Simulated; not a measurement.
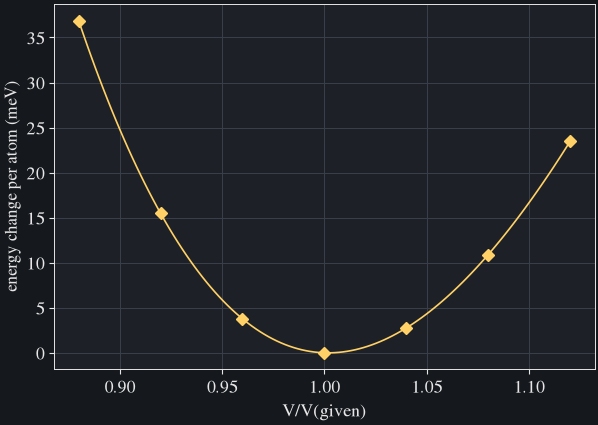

The picture above shows the energy change per atom against V/V(given).

How it was computed, with an electronic-structure code: plane-wave DFT, scalar-relativistic PAW made under PBE with cores redone for the functional, no dispersion; the given relaxed cell is scaled uniformly, energy at zero smearing counts from the unscaled cell, pressure at the given Fermi-Dirac smearing is positive in compression. Level: LDA, no spin polarisation.

Question: For which of these solids was it computed?
A. In, P6_3/mmc (No. 194), 24.7 Å³/atom
B. La, Fd-3m (No. 227), 34.6 Å³/atom
C. Mg, Pm-3m (No. 221), 25.9 Å³/atom

Answer: C, Mg: energy change per atom from 0.00 meV to 36.87 meV, V0 25.93 Å³/atom, B0 25 GPa. The others give: La, energy change per atom from 0 meV to 117 meV, V0 34.5 Å³/atom, B0 59.9 GPa; In, energy change per atom from 0.00 meV to 70.22 meV, V0 24.71 Å³/atom, B0 48.9 GPa.

Cost: 21 timed runs behind this took 0.53 to 6.2 s of wall time each (median 1.4 s), on 2 threads of Arm Neoverse V2 (where recorded). Some hosts were shared with other jobs. The program was a development build.
